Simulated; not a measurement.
**NiGe: geometry relaxation (part 2 of 2)**

The same run, continued: NiGe (P4/mmm, 2 atoms in the cell); DFT r2SCAN, scalar-relativistic, plane waves, PAW, no spin polarisation; cutoff 500 eV, 16×16×12 k-mesh, Gaussian smearing of 0.1 eV. The structure was built on a prototype by a generator; it need not be a known phase.

Geometry of the input (Å; fractional positions):
```
2.6719  0.0000  0.0000
0.0000  2.6719  0.0000
0.0000  0.0000  3.6338
Ni 0.0000  0.0000  0.0000
Ge 0.5000  0.5000  0.5000
```

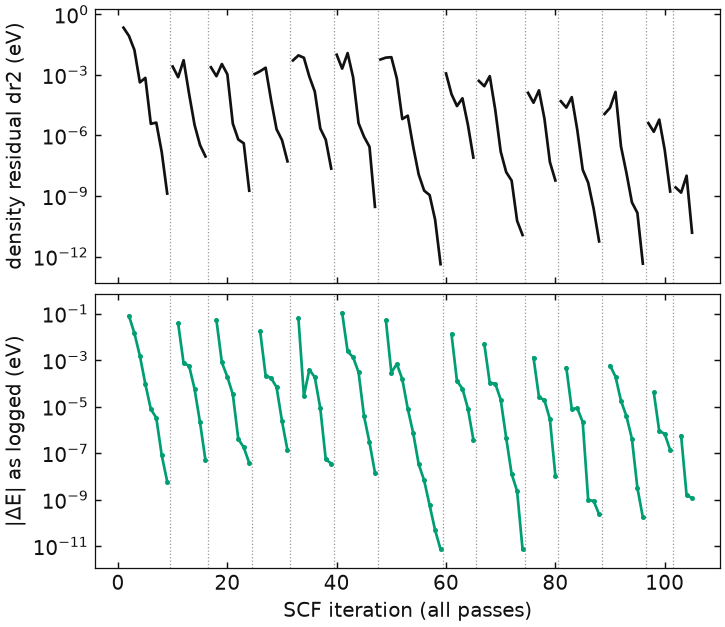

**Figure 1.** Convergence of the self-consistent field: density residual dr2 and size of the energy change against the SCF iteration. The dotted lines part the SCF passes of the relaxation: geometry steps, rejected trials and re-solves on a re-selected basis. The 14 passes take 4 to 12 iterations each, 105 in all.

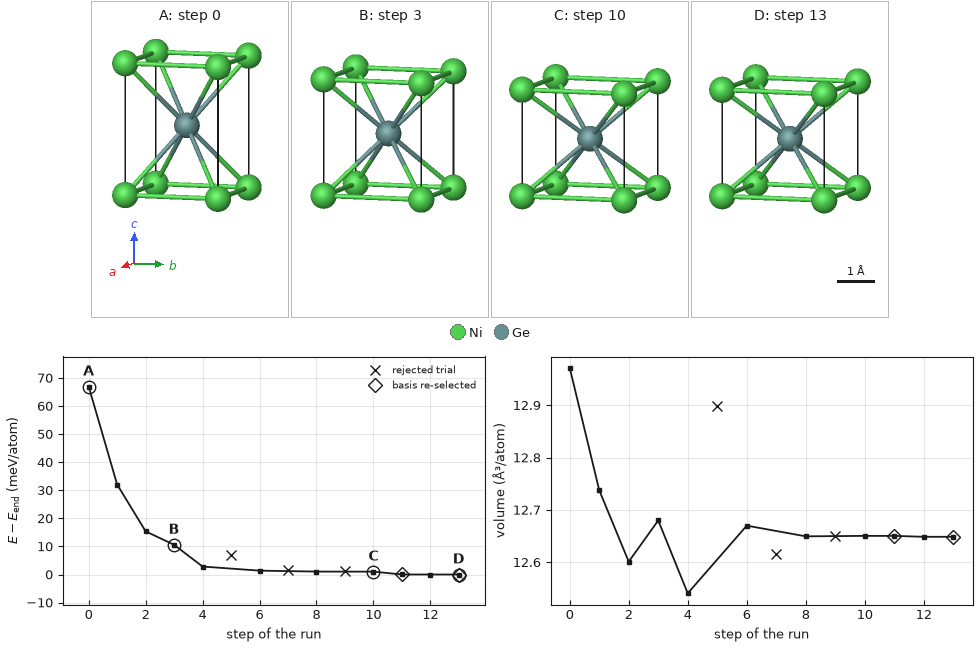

**Figure 2.** Frames of the relaxation (ball-and-stick view of the cell of the calculation, seen slightly off an axis) above the curves, on which the letters mark them (the first geometry is step 0 here and step 1 in the log).

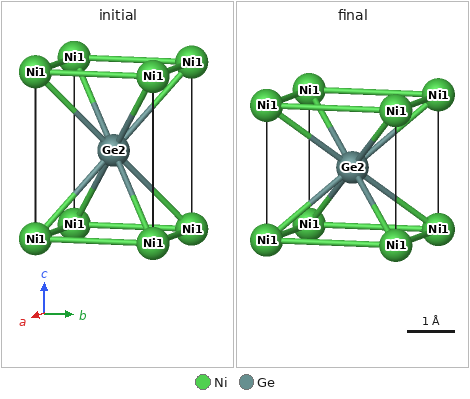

**Figure 3.** Before (left) and after (right) the relaxation, at one scale (ball-and-stick view of the cell of the calculation, seen slightly off an axis). Over 11 geometry steps the energy falls by 66.9 meV per atom. All forces vanish by symmetry, so only the cell relaxes. Pressure: −3.55 GPa at the start and 0.00 GPa at the end. The line search rejected the trial steps at points 5, 7, 9 (counted from 0) and went back. No atom moves by more than 0.005 Å relative to the cell. Cell: a = b 2.672 → 2.937 Å (+9.9 %), c 3.634 → 2.933 Å (−19.3 %). Volume −2.5 %. Among the contacts that change: Ni1–Ni1 2.672 → 2.937 Å, Ge2–Ge2 2.672 → 2.937 Å, Ni1–Ge2 2.621 → 2.542 Å. The space group (tolerance 0.01 Å) goes from P4/mmm (No. 123) to Pm-3m (No. 221). The energy change given includes the shifts at the re-selections in mid-walk, which come without any move. A last SCF at the same geometry on a re-selected plane-wave basis shifts the energy by +0.0 meV per atom. (Atoms are counted from 1 in the order of the input.)

```
basis re-selected at this cell: Δ(F+E_penalty+E_count) = +2.509e-6 eV, ΔP = -0.000 GPa vs the last step (what re-selecting the basis moved, of the pressure what is left beyond the Pulay correction that the steps carried, after the strain that the cell walked since its last selection, with what the two solves' SCF thresholds leave and, on support functions, any second-order correction that the steps lacked; it is no measure of the basis error at this ecutwfc). This SCF's stress stands 3.31e-3 GPa from its target on what of the cell is left free (relax.cell.stress_tol is 5.00e-2 GPa) and its largest allowed force component is 3.54e-30 eV/Å (relax.f_tol is 1.00e-2 eV/Å): within both
SCF converged after 4 iterations
Free energy (F): -10148.117967 eV
Harris-Foulkes:  -10148.117967 eV  (|F-HF|=4.00e-11)
Internal energy: -10148.113183 eV  (E = F + TS)
E sigma→0 (E₀):  -10148.115575 eV
Entropy (-TS):   -0.004784 eV (-2.392 meV/atom)
Fermi energy:    16.960465 eV
--- Per-component energies (eV) ---
  E_band       = -381.374710
  E_kinetic    = 397.777892
  E_local      = -5562.868936  (includes V_loc(G=0)·N_el)
  E_nonlocal   = 1067.820213
  E_hartree    = 2393.994240
  E_xc         = -148.339451
  E_vxc        = -185.872562  (∫ρ·V_xc dr)
  E_paw        = -3685.233781  (= ΣΔE_a)
  E_vpaw       = -898.871489  (= ΣTr[D̂ρ^β])
  E_aug_tail   = 0.000240  (compensation charges beyond the density's cutoff)
  E_vtau       = 12.651341  (kinetic-family band-sum trace: ∫τ·v_τ [+ j·A + Jᵃ·Aᵃ] dr)
  E_ewald      = -4609.877767
  E_core_change = -1.385834  (= ΣΔE_core)
  E_smearing   = -0.004784  (= −TS)
  E_closure    = 0.000000  (closes the sum)
  Σ components = -10148.117967   (vs F -10148.117967, Δ=0.00e0)
--- Forces (eV/Å), atoms counted from 1 ---
  atom   1  Ni     0.00000000    -0.00000000     0.00000000
  atom   2  Ge    -0.00000000     0.00000000     0.00000000
  max |Σ_I F_I| component: 5.55e-30 eV/Å
--- Stress (GPa, compression-positive) ---
       -0.003311       0.000000      -0.000000
        0.000000      -0.003311       0.000000
       -0.000000       0.000000       0.002189
  P = ⅓ Tr σ = -0.0015 GPa (-0.015 kbar)
--- Band table (eV; the first three rows and the last of 315) ---
  k-point 0: bands = ["-90.1381", "-49.0826", "-49.0826", "-49.0785", "-8.8871", "-8.8856", "-8.7650", "-8.7650", "-8.7648", "2.4225", "13.5582", "13.5620", "15.1838", "15.1891", "15.1891", "19.6100", "19.6100", "19.6605", "25.7160", "25.8130"]
  k-point 1: bands = ["-90.1380", "-49.0825", "-49.0825", "-49.0798", "-8.8849", "-8.8794", "-8.7676", "-8.7676", "-8.7645", "2.5488", "13.4974", "13.5803", "15.0984", "15.0984", "15.1866", "18.7031", "19.8321", "19.8321", "25.7969", "25.8433"]
  k-point 2: bands = ["-90.1378", "-49.0834", "-49.0822", "-49.0822", "-8.8831", "-8.8583", "-8.7744", "-8.7744", "-8.7635", "2.9254", "13.1634", "13.6415", "14.8783", "14.8783", "15.1945", "17.1141", "20.4456", "20.4456", "25.9333", "25.9838"]
  k-point 314: bands = ["-90.1348", "-49.0981", "-49.0981", "-49.0944", "-8.8495", "-8.8495", "-8.8485", "-8.6973", "-8.6971", "11.5800", "11.5857", "11.5857", "12.9924", "15.6228", "15.6305", "19.1847", "19.1847", "19.1870", "19.3675", "19.3845"]
--- Relaxed structure (12 steps of the walk, 9 accepted, 2 SCFs on fresh bases) ---
  F+E_penalty+E_count = -10148.11796701 eV   max|allowed force component| = 3.538e-30 eV/Å   (the final SCF, on the basis selected at the relaxed cell)
  cell:  # Å, volume = 25.2972 Å³
    - [2.9370030948708483, -2.5640089481228497e-33, 7.322635790662552e-33]
    - [-6.518666817261483e-34, 2.9370030948708483, 3.4766223025394576e-33]
    - [1.0195194983413586e-32, 4.728206331448458e-33, 2.932676126560701]
  atoms:
    - { symbol: Ni, position: [-4.717611112585926e-34, 5.389531832164086e-34, 8.406255069180657e-35] }
    - { symbol: Ge, position: [0.5, 0.5, 0.5] }
```

### Trajectory as extended XYZ (Å, eV, eV/Å), 14 frames, from step=1 to step=14
```
2
Lattice="2.6719 0.0000 0.0000 0.0000 2.6719 0.0000 0.0000 0.0000 3.6338" Properties=species:S:1:pos:R:3:forces:R:3 step=1 energy=-10147.98413 pressure_GPa=-3.55
Ni    0.0000    0.0000    0.0000    0.0000   0.0000   0.0000
Ge    1.3360    1.3360    1.8169    0.0000   0.0000   0.0000
2
Lattice="2.7103 0.0000 0.0000 0.0000 2.7103 0.0000 0.0000 0.0000 3.4681" Properties=species:S:1:pos:R:3:forces:R:3 step=2 energy=-10148.05390 pressure_GPa=-1.19
Ni    0.0000    0.0000    0.0000    0.0000   0.0000   0.0000
Ge    1.3551    1.3551    1.7340    0.0000   0.0000   0.0000
2
Lattice="2.7681 0.0000 0.0000 0.0000 2.7681 0.0000 0.0000 0.0000 3.2890" Properties=species:S:1:pos:R:3:forces:R:3 step=3 energy=-10148.08723 pressure_GPa=0.57
Ni    0.0000    0.0000    0.0000    0.0000   0.0000   0.0000
Ge    1.3841    1.3841    1.6445    0.0000   0.0000   0.0000
2
Lattice="2.8121 0.0000 0.0000 0.0000 2.8121 0.0000 0.0000 0.0000 3.2068" Properties=species:S:1:pos:R:3:forces:R:3 step=4 energy=-10148.09682 pressure_GPa=-0.33
Ni    0.0000    0.0000    0.0000    0.0000   0.0000   0.0000
Ge    1.4061    1.4061    1.6034    0.0000   0.0000   0.0000
2
Lattice="2.8772 0.0000 0.0000 0.0000 2.8772 0.0000 0.0000 0.0000 3.0297" Properties=species:S:1:pos:R:3:forces:R:3 step=5 energy=-10148.11230 pressure_GPa=1.33
Ni    0.0000    0.0000    0.0000    0.0000   0.0000   0.0000
Ge    1.4386    1.4386    1.5148    0.0000   0.0000   0.0000
2
Lattice="3.0067 0.0000 0.0000 0.0000 3.0067 0.0000 0.0000 0.0000 2.8539" Properties=species:S:1:pos:R:3:forces:R:3 step=6 energy=-10148.10434 pressure_GPa=-2.73 accepted=F
Ni    0.0000    0.0000    0.0000    0.0000   0.0000   0.0000
Ge    1.5033    1.5033    1.4269    0.0000   0.0000   0.0000
2
Lattice="2.9181 0.0000 0.0000 0.0000 2.9181 0.0000 0.0000 0.0000 2.9758" Properties=species:S:1:pos:R:3:forces:R:3 step=7 energy=-10148.11521 pressure_GPa=-0.23
Ni    0.0000    0.0000    0.0000    0.0000   0.0000   0.0000
Ge    1.4591    1.4591    1.4879    0.0000   0.0000   0.0000
2
Lattice="2.9508 0.0000 0.0000 0.0000 2.9508 0.0000 0.0000 0.0000 2.8978" Properties=species:S:1:pos:R:3:forces:R:3 step=8 energy=-10148.11505 pressure_GPa=0.41 accepted=F
Ni    0.0000    0.0000    0.0000    0.0000   0.0000   0.0000
Ge    1.4754    1.4754    1.4489    0.0000   0.0000   0.0000
2
Lattice="2.9305 0.0000 0.0000 0.0000 2.9305 0.0000 0.0000 0.0000 2.9460" Properties=species:S:1:pos:R:3:forces:R:3 step=9 energy=-10148.11588 pressure_GPa=0.02
Ni    0.0000    0.0000    0.0000    0.0000   0.0000   0.0000
Ge    1.4652    1.4652    1.4730    0.0000   0.0000   0.0000
2
Lattice="2.9422 0.0000 0.0000 0.0000 2.9422 0.0000 0.0000 0.0000 2.9226" Properties=species:S:1:pos:R:3:forces:R:3 step=10 energy=-10148.11579 pressure_GPa=0.00 accepted=F
Ni    0.0000    0.0000    0.0000    0.0000   0.0000   0.0000
Ge    1.4711    1.4711    1.4613    0.0000   0.0000   0.0000
2
Lattice="2.9351 0.0000 0.0000 0.0000 2.9351 0.0000 0.0000 0.0000 2.9370" Properties=species:S:1:pos:R:3:forces:R:3 step=11 energy=-10148.11593 pressure_GPa=0.00
Ni    0.0000    0.0000    0.0000    0.0000   0.0000   0.0000
Ge    1.4675    1.4675    1.4685    0.0000   0.0000   0.0000
2
Lattice="2.9351 0.0000 0.0000 0.0000 2.9351 0.0000 0.0000 0.0000 2.9370" Properties=species:S:1:pos:R:3:forces:R:3 step=12 energy=-10148.11796 pressure_GPa=-0.02
Ni    0.0000    0.0000    0.0000    0.0000   0.0000   0.0000
Ge    1.4675    1.4675    1.4685    0.0000   0.0000   0.0000
2
Lattice="2.9370 0.0000 0.0000 0.0000 2.9370 0.0000 0.0000 0.0000 2.9327" Properties=species:S:1:pos:R:3:forces:R:3 step=13 energy=-10148.11797 pressure_GPa=-0.00
Ni    0.0000    0.0000    0.0000    0.0000   0.0000   0.0000
Ge    1.4685    1.4685    1.4663    0.0000   0.0000   0.0000
2
Lattice="2.9370 0.0000 0.0000 0.0000 2.9370 0.0000 0.0000 0.0000 2.9327" Properties=species:S:1:pos:R:3:forces:R:3 step=14 energy=-10148.11797 pressure_GPa=-0.00
Ni    0.0000    0.0000    0.0000    0.0000   0.0000   0.0000
Ge    1.4685    1.4685    1.4663    0.0000   0.0000   0.0000
```

### Key numbers

- outcome: converged
- space group (tolerance 0.01 Å): P4/mmm (123) → Pm-3m (221)
- electrons treated: 32
- free energy: −10148.1180 eV
- Fermi energy: 16.960 eV
- gap on the k-point mesh: none (metallic)
- pressure: 0.00 GPa
- final volume: 25.30 Å³
- largest force (length of the vector) at the end: under 0.001 eV/Å
- final cell: a = 2.937 Å, b = 2.937 Å, c = 2.933 Å, α = 90.00°, β = 90.00°, γ = 90.00°
- wall time: 10 min
- peak memory: 0.57 GiB

### Notes

The run has no spin polarisation, so a magnetic state may lie lower.

Hardware: one thread of virtual AMD Turin (Zen 5). The host was shared, and the program was a development build.
